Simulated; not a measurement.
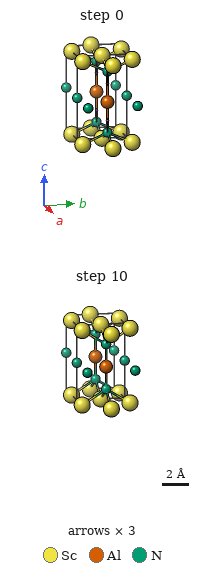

The structure of crystalline Sc₂AlN₃ (a generated structure, set up in P4/mmm) (coarse preliminary run) before (top) and after (bottom) a relaxation, at one scale. The purple arrows give the displacements (the part carried along by the change of the cell is left out), magnified 3 times.

Style: ball-and-stick. Shown: the cell of the calculation, repeated 2 × 1 × 1 with one cell outlined, slightly off an axis.

All numbers below come from an electronic-structure code, DFT PBE, scalar-relativistic, plane waves, PAW.

Input file:
```yaml
crystal:
  lattice:
    - [3.93925602, 0.0, 0.0]
    - [0.0, 3.93925602, 0.0]
    - [0.0, 0.0, 6.58997679]
  atoms:
    - { symbol: Sc, position: [0.0, 0.5, 0.0] }
    - { symbol: Sc, position: [0.5, 0.0, 0.0] }
    - { symbol: Al, position: [0.5, 0.5, 0.5] }
    - { symbol: "N", position: [0.5, 0.5, 0.13211566] }
    - { symbol: "N", position: [0.5, 0.5, 0.86788434] }
    - { symbol: "N", position: [0.0, 0.0, 0.5] }
basis:
  ecutwfc: 420
kpoints:
  mp_grid: { grid: [4, 4, 4] }
hamiltonian:
  xc: pbe
scf:
  occupations: { method: gaussian, width: 0.1 }
  lower_state_search: "off"
output:
  forces: true
  stress: true
  eigenvalues: true
relax:
  adjacent_minimum: "off"
  f_tol: 0.04
  max_steps: 70
  cell: { stress_tol: 0.4 }
```

Launched with:
```bash
dft run input.yaml --threads 1 --pin off --max-ram 2560MiB --backend cpu --events-out ev --progress --plain --runs-dir out
```

Question: Summarise the run.

Answer: After 9 accepted moves (10 points after the start) the energy has fallen by 402 meV per atom. The largest force component goes from 0.72 to 0.00018 eV/Å. Pressure: −4.23 GPa at the start and −0.29 GPa at the end. The SCF was repeated once at an unchanged geometry on a basis and grid sized afresh for the cell, which shifted the energy by 2.1 meV per atom at most. The largest moves relative to the cell, 0.39 Å, are those of N4 and N5. N5 goes along −c. Al and Sc stay in place. The volume changes by −16.1 %, with a = b 3.939 → 3.806 Å (−3.4 %), c 6.590 → 5.926 Å (−10.1 %). Near-neighbour distances that change, for instance: Al3–N4 2.424 → 1.789 Å, N4–N5 1.741 → 2.348 Å, Sc1–Sc2 2.785 → 2.691 Å, Sc1–N4 2.153 → 2.236 Å. Bond angles that change, for instance: N4–Sc1–N4 132.3° → 116.7°, Sc1–N4–Sc1 132.3° → 116.7°, Sc1–N4–Sc2 80.6° → 74.0°. The space group stays P4/mmm (No. 123).

Limits of the set-up: the k-point mesh may be coarse for a cell with partly filled bands.

Run time: the PBE cell relaxation behind this (6 atoms in its input) took 36 s on one thread of Arm Neoverse V2, with a peak memory of 0.37 GiB. The host was shared, so the time is rough. The program was a development build.
